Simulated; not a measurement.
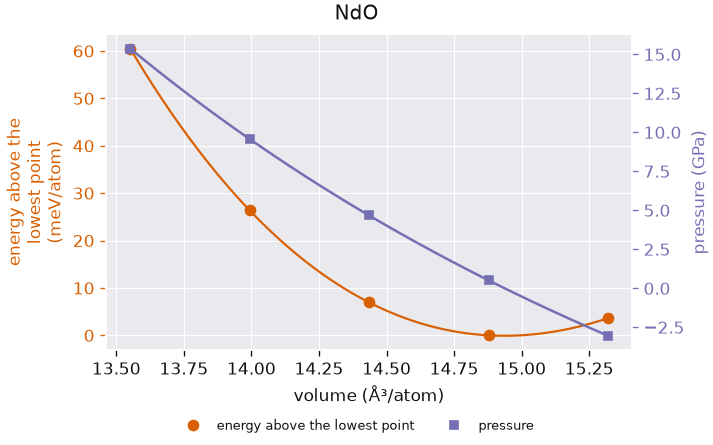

Method: equation of state of a cubic crystal from periodic Kohn-Sham density functional theory without spin, third-order Birch-Murnaghan fit to the free energies; pressure of the converged LAPW basis (development build). Level: r2SCAN.

structure type rock salt; atoms in cell 2; space group number 225; lattice centring face-centred primitive; k mesh 12×12×12; occupation method Fermi–Dirac; occupation width 0.1 eV; datasets all-electron LAPW; density tolerance 1e−09 eV; bands 29; dirac shells (Nd 4p, Nd 4d); dirac inner shells yes; nucleus point; search for lower states default.

Energy above the lowest point and pressure against volume for NdO, space group Fm-3m (No. 225) (one of a set of cubic test structures, which need not be the stable phase).

A third-order Birch–Murnaghan fit gives V0 = 14.94 Å³/atom, B0 = 126 GPa and B′ = 4.5. The energy above the lowest point is 60.5 meV/atom at volume 13.55 Å³/atom and 3.6 meV/atom at 15.32 Å³/atom; the lowest computed point is at volume 14.88 Å³/atom (0.0 meV/atom), and no other minimum shows among the points. The pressure falls from 15.4 GPa at volume 13.55 Å³/atom to −3.0 GPa at 15.32 Å³/atom, and changes sign near 14.94 Å³/atom.

Keep in mind: open f shell treated without spin; open f shell, state may not be the lowest.
